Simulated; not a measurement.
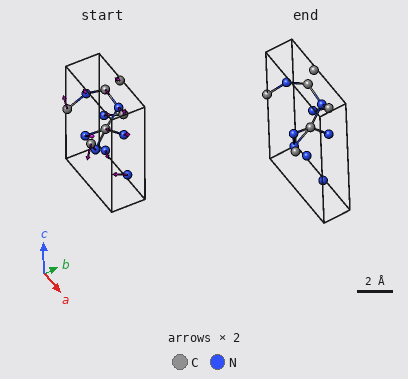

The structure of solid C3N4 (a generated structure, set up in P1) (coarse preliminary run) before (left) and after (right) a relaxation, at one scale. The purple arrows give the displacements (the part carried along by the change of the cell is left out), 2 times their true length.

Style: ball-and-stick. Shown: the cell of the calculation, reduced to other axes, slightly off an axis. Lengths and directions refer to the drawn axes.

Computed with DFT PBE, scalar-relativistic, plane waves, PAW. (plane-wave cutoff 420 eV; k-point mesh 6 × 6 × 6; occupations gaussian; smearing width 0.2 eV; no spin polarisation; cell and atoms relaxed; force threshold 0.025 eV/Å; at most 60 steps)

Summarise the run.

The run was cut off at its time limit before the relaxation converged, so the last structure is only a point on the way. The largest move relative to the cell is that of an N atom, 0.51 Å roughly along [−1 −3 1]. By element the largest moves are N 0.51 Å, C 0.50 Å. The drawn cell changes as follows: a 5.225 → 6.040 Å (+15.6 %), b 5.297 → 5.159 Å (−2.6 %), c 5.333 → 6.134 Å (+15.0 %), α 90.1° → 89.5°, β 119.0° → 123.0°, γ 119.3° → 120.9°; the volume changes by +19.0 %. Some distances before and after: C–N 1.839 → 2.763 Å, C–N 1.937 → 2.721 Å, C–N 1.784 → 2.551 Å, C–N 1.831 → 2.476 Å. Near contacts open: C–N (1.61 → 2.11 Å). Bond angles that change, for instance: N–C–N 173.6° → 140.2°, N–C–N 89.1° → 120.3°, N–C–N 164.0° → 137.4°. The space group stays P1 (No. 1). The energy falls by 747 meV per atom in 4 geometry steps. The largest force component goes from 4.2 to 3.5 eV/Å. Pressure: 20.38 GPa at the start and 1.36 GPa at the end.

Timing: the PBE cell relaxation behind this (14 atoms in its input) was stopped at its time limit after 7.1 min of wall time on one thread of Arm Neoverse V1, with a peak memory of 0.63 GiB. Launch command: `dft run input.yaml --threads 1 --pin off --max-ram 2560MiB --backend cpu --events-out ev --progress --plain --runs-dir out`. The host was shared, so the time is rough. The program was a development build.
